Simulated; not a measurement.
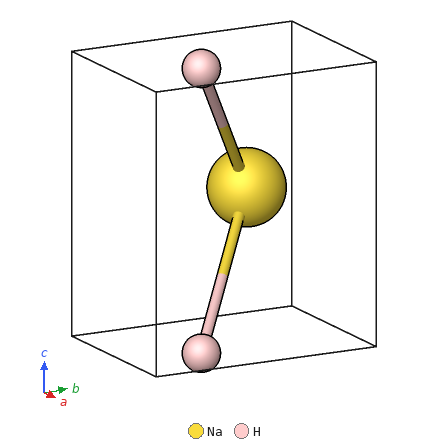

System: NaH, space group P-6m2 (No. 187) (cell built by us, not taken from a database). The picture shows the conventional cell.

Input file:
```
crystal:
  lattice:
    - [3.3103279941, 0.0, 0.0]
    - [-1.6551639971, 2.8668281378, 0.0]
    - [0.0, 0.0, 3.0247804843]
  atoms:
    - { symbol: Na, position: [0.3333333333, 0.6666666667, 0.5] }
    - { symbol: H, position: [0.6666666667, 0.3333333333, 0.0] }
basis:
  ecutwfc: 420
kpoints:
  mp_grid: { grid: [12, 12, 10] }
hamiltonian:
  xc: pbe
scf:
  occupations: { method: fixed }
output:
  eigenvalues: true
phonons:
  method: dfpt
  dielectric: true
  rigid_motions: translations
  eigenvectors: true
```

Run as:
```bash
dft run input.yaml --threads 1 --pin off --max-ram 2560MiB --backend cpu --events-out ev --progress --plain --runs-dir out
```

Method: infrared-active and silent optical phonons at the zone centre of an insulator with atoms at rest in the given cell, intensity summed over the level, zero macroscopic field, imaginary frequencies are negative; PAW. Level: PBE, no spin polarisation.

wave cutoff 420 eV; k mesh 12×12×10; occupations fixed; pressure 0 GPa.

What does the calculation give for the infrared spectrum of the zone-centre phonons?

The strongest infrared line is at 453.2 cm⁻¹, followed by 481.5 (53 % of it).

| frequency (cm⁻¹) | degeneracy | infrared ((D/Å)²/amu) |
| --- | --- | --- |
| 453.2 | 2 | 44.8 |
| 481.5 | 1 | 23.7 |

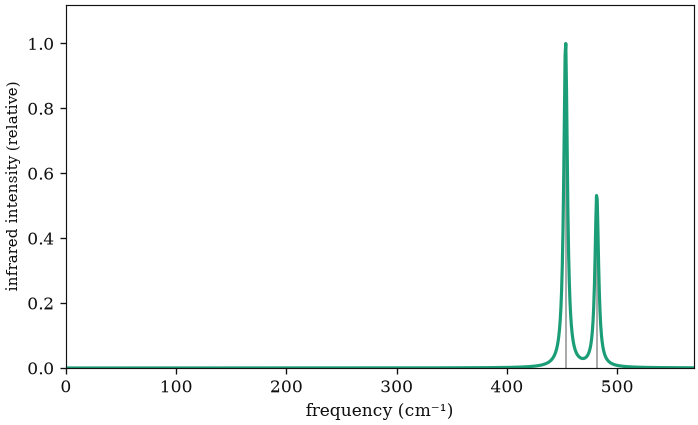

Lines are broadened by Lorentzians of 4 cm⁻¹ full width; the spectrum is scaled to its strongest line. These are zero-field (TO) frequencies; inactive modes don't show.

Time and hardware: the PBE phonon run behind this took 69 s (wall time) on one thread of Arm Neoverse V1, with a peak memory of 0.63 GiB. The host was shared, and the program was a development build.
